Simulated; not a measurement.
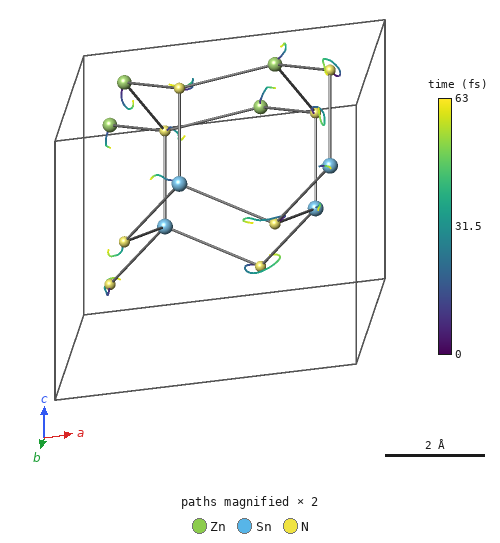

Molecular dynamics of a 16-atom cell of ZnSnN2, of which 63 fs are on record. Lines trace each atom's path, coloured by time; spheres stand at the starting positions. The excursions are magnified 2 times. Seen from a free direction in the simulation cell.

The calculation used DFT, r2SCAN, plane waves, PAW. Run with plane-wave cutoff 500 eV; k-point mesh 3 × 3 × 2; Fermi-Dirac smearing 0.146 eV; Langevin thermostat (NVT); set temperature 1700 K; time step 3 fs.

> What do the traces tell about the motion?

Root-mean-square distances from the starting positions over the second half, with the common drift of all atoms taken out: Zn 0.25 Å, N 0.21 Å, Sn 0.21 Å. The run lasts only 63 fs, too short to tell vibration from diffusion. The run was cut off by its time limit after 21 steps.

The run took 7.6 min on 4 threads of Arm Neoverse N1 (shared host), peak memory 1.4 GiB.
